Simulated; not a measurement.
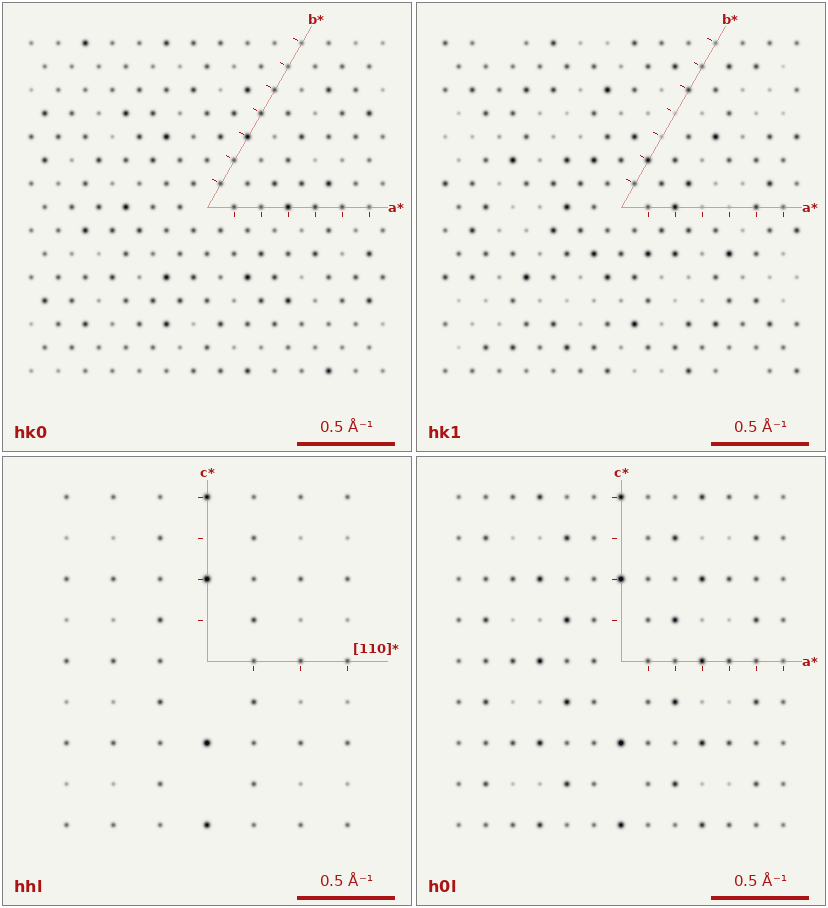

Four undistorted layers of reciprocal space, calculated for a single crystal (X-rays, kinematic |F|², B = 0.5 Å²). Tick marks count the reciprocal lattice steps of the conventional cell along each axis.

The compound is AcBr3. Structure: the end point of a relaxation at fixed volume with the program, DFT PBE, spin-orbit coupling, plane waves, PAW.

Question: Read the reciprocal cell and give the direct cell.

Answer: a* = 0.140, b* = 0.140, c* = 0.212 Å⁻¹, γ* = 60°; the cell is hexagonal with a = 8.24 Å, c = 4.71 Å (hexagonal axes).

Question: List the systematic absences.

Answer: Reflections are present only under these conditions. hkl: no condition; hk0: no condition; h0l: no condition; hhl: no condition; 00l: l = 2n. The lattice is primitive (P). A few very weak reflections are below the display threshold.

Question: Which space groups fit?

Answer: The intensities have Laue symmetry 6/m (the hk0 layer shows 6, hk1 shows 6). With these conditions the candidates are P6_3 (No. 173), P6_3/m (No. 176). Diffraction geometry alone does not choose among them; the structure has P6_3/m.

Run time: the PBE fixed-volume relaxation with spin-orbit coupling behind this (8 atoms in its input) took 2.2 min on 8 threads (processor not recorded). The program was a development build.
